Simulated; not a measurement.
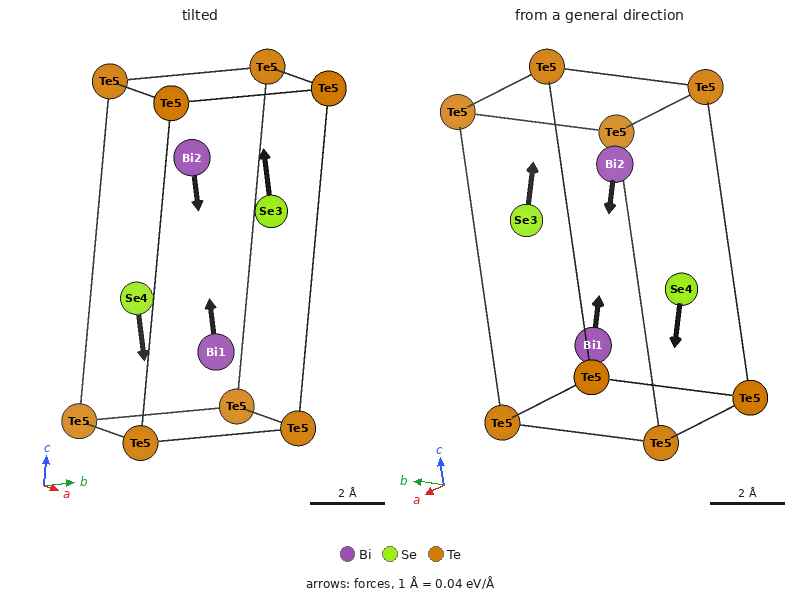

The image is a spheres-only drawing of a crystal, viewed slightly off an axis and from a general direction. The edges of the cell (the run's own, in a reduced setting) are marked. The arrows are the computed forces on the atoms.

System: Bi$_{2}$TeSe$_{2}$. Level of theory and settings: DFT, r2SCAN, plane waves, PAW, E_cut = 500 eV, k-points about 0.21 Å⁻¹ apart, no spin polarisation.

Does the picture show a structure at its energy minimum?

Answer. No. The atoms still feel forces of up to about 0.054 eV/Å, above a usual threshold of 0.01 to 0.03 eV/Å.

Find the atom with the largest force.

Answer. Se3 and Se4, about 0.054 eV/Å.

It goes back to a structure type filled with these elements by a generator (whether the compound takes this form wasn't checked). The cell was then strained or its atoms displaced on purpose. The program was used for an electronic-structure calculation on it.

The r2SCAN single point behind this (5 atoms in its input) needed 60 s (wall time) on 2 threads of Arm Neoverse N1, with a peak memory of 0.98 GiB. The host was shared with other jobs. The program was a development build.
